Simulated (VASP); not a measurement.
# InP: a changed input and its effect

System: InP (F-43m, 2 atoms in the cell).
Method of run 1: DFT, PBE, plane waves, PAW (VASP 6.6.1).

The structure was built on a prototype by a generator. The geometry comes from this level: r2SCAN. 

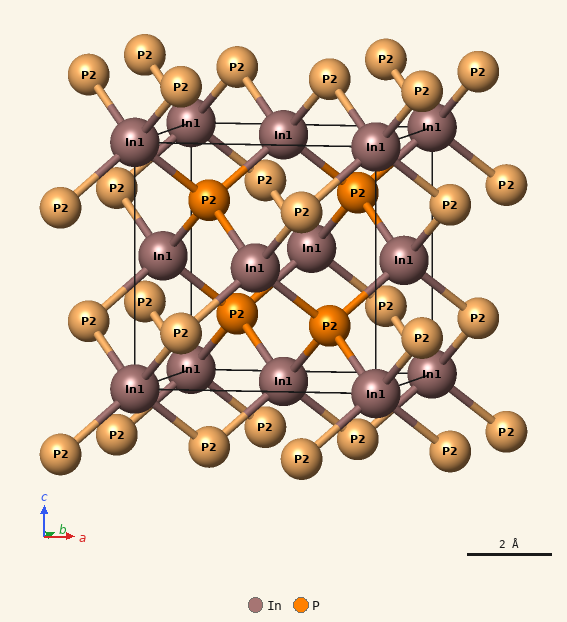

**Figure 1.** The structure (ball-and-stick view of the cell 4 times as large as that of the calculation, set on its symmetry axes, seen at an oblique angle; neighbours outside the cell are drawn fainter; atoms are numbered from 1 in the order of the input). Near neighbours in the crystal (not all of them lie inside the picture): In has 4 P at 2.56 Å; P has 4 In at 2.56 Å.

INCAR, run 1:
```
ENCUT = 520.000000
SIGMA = 0.020000
EDIFF = 1.00e-07
GGA = PE
PREC = Accurate
IBRION = -1
ISIF = 2
ISMEAR = -1
NBANDS = 16
NELM = 120
NSW = 0
LASPH = .TRUE.
LCHARG = .FALSE.
LWAVE = .FALSE.
LREAL = .FALSE.
```

KPOINTS, run 1:
```
KPOINTS created by Atomic Simulation Environment
0
Gamma
8 8 8
0 0 0
```

KPOINTS_OPT, run 1:
```
special points
6
Reciprocal
0.0000000000 0.0000000000 0.0000000000 1
0.5000000000 0.0000000000 0.5000000000 1
0.5000000000 0.2500000000 0.7500000000 1
0.3750000000 0.3750000000 0.7500000000 1
0.5000000000 0.5000000000 0.5000000000 1
0.6250000000 0.2500000000 0.6250000000 1
```

POSCAR, run 1:
```
In P
 1.0000000000000000
     0.0000000000000000    2.9537876444616966    2.9537876444616966
     2.9537876444616966    0.0000000000000000    2.9537876444616966
     2.9537876444616966    2.9537876444616966    0.0000000000000000
 In  P
   1   1
Cartesian
  0.0000000000000000  0.0000000000000000 -0.0000000000000000
  1.4768938222308481  1.4768938222308481  1.4768938222308481
```

OSZICAR and lines of OUTCAR (run 1):
```
N       E                     dE             d eps       ncg     rms          rms(c)
DAV:   1     0.114153059925E+03    0.11415E+03   -0.83805E+03   928   0.125E+03
DAV:   2    -0.116735319636E+01   -0.11532E+03   -0.11014E+03  1064   0.304E+02
DAV:   3    -0.859834430279E+01   -0.74310E+01   -0.74033E+01  1208   0.744E+01
DAV:   4    -0.880253975261E+01   -0.20420E+00   -0.20415E+00  1208   0.136E+01
DAV:   5    -0.881168254595E+01   -0.91428E-02   -0.91427E-02  1392   0.239E+00    0.549E+00
DAV:   6    -0.842497968165E+01    0.38670E+00   -0.62217E-01  1464   0.126E+01    0.330E+00
DAV:   7    -0.839803665935E+01    0.26943E-01   -0.15372E-01  1352   0.303E+00    0.123E+00
[...]
       N       E                     dE             ncg
DAV:   1     0.130181720774E+04   -0.29079E+04      192
DAV:   2     0.637996579948E+03   -0.66382E+03      208
DAV:   3     0.594458249248E+03   -0.43538E+02      240
DAV:   4     0.593119925513E+03   -0.13383E+01      264
DAV:   5     0.593063211124E+03   -0.56714E-01      272
DAV:   6     0.593062457222E+03   -0.75390E-03      280
DAV:   7     0.593062424526E+03   -0.32696E-04      280
DAV:   8     0.593062424191E+03   -0.33471E-06      256
DAV:   9     0.593062424184E+03   -0.68344E-08      192
[... from OUTCAR:]
   NELECT =      18.0000    total number of electrons
 E-fermi :   5.2351
  free  energy   TOTEN  =        -8.3993927634 eV
  energy  without entropy=       -8.3993927614  energy(sigma->0) =       -8.39939276
```

The input of run 2 differs as follows (lines with − go, lines with + come):
```diff
-NBANDS = 16
+NBANDS = 29
+LSORBIT = .TRUE.
+GGA_COMPAT = .FALSE.
+MAGMOM = 0.0 0.0 0.0 0.0 0.0 0.0
```

How does run 2 compare with run 1?

Spin–orbit coupling is switched on. The total energies belong to different methods, so their difference says nothing on which is more stable or more accurate. The SCF takes 14 iterations against 15. The irreducible k-points go from 29 to 43.

OSZICAR and lines of OUTCAR (run 2):
```
N       E                     dE             d eps       ncg     rms          rms(c)
DAV:   1     0.155822173606E+03    0.15582E+03   -0.80458E+03  2504   0.139E+03
DAV:   2     0.876112730916E+01   -0.14706E+03   -0.14058E+03  2512   0.370E+02
DAV:   3    -0.807950950618E+01   -0.16841E+02   -0.16554E+02  3118   0.132E+02
DAV:   4    -0.880725301530E+01   -0.72774E+00   -0.72581E+00  3031   0.273E+01
DAV:   5    -0.884486534322E+01   -0.37612E-01   -0.37608E-01  3800   0.592E+00    0.554E+00
DAV:   6    -0.845508008877E+01    0.38979E+00   -0.54499E-01  3557   0.141E+01    0.323E+00
DAV:   7    -0.843484670452E+01    0.20233E-01   -0.25228E-01  3883   0.370E+00    0.138E+00
[...]
DAV:   1     0.682850988349E+03   -0.25376E+04      348
DAV:   2    -0.185378710836E+03   -0.86823E+03      348
DAV:   3    -0.281740350841E+03   -0.96362E+02      419
DAV:   4    -0.286215031368E+03   -0.44747E+01      416
DAV:   5    -0.286451628517E+03   -0.23660E+00      553
DAV:   6    -0.286453954211E+03   -0.23257E-02      456
DAV:   7    -0.286454100528E+03   -0.14632E-03      542
DAV:   8    -0.286454103490E+03   -0.29626E-05      483
DAV:   9    -0.286454103648E+03   -0.15739E-06      491
DAV:  10    -0.286454103652E+03   -0.45899E-08      294
[... from OUTCAR:]
   NELECT =      18.0000    total number of electrons
 E-fermi :   5.2451
  free  energy   TOTEN  =        -8.4351223975 eV
  energy  without entropy=       -8.4351223942  energy(sigma->0) =       -8.43512240
```

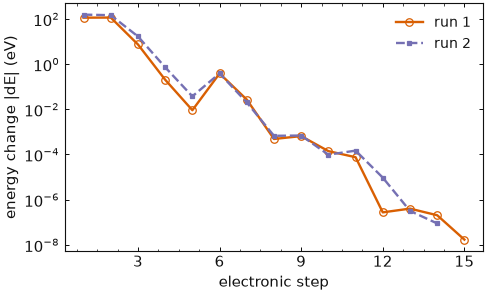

**Figure 2.** Convergence of the two runs: energy change |dE| against the electronic step. Run 1 takes 15 steps in all, and run 2 takes 14.

The two runs side by side:

```csv
quantity,run 1,run 2
outcome,converged,converged
free energy per atom (eV),−4.1997,−4.2176
gap on the mesh (eV),0.58,0.55
pressure (GPa),1.60,1.56
largest force (eV/Å),0.000,0.000
SCF iterations,15,14
irreducible k-points,29,43
net moment of the cell (μB),–,0.00
```
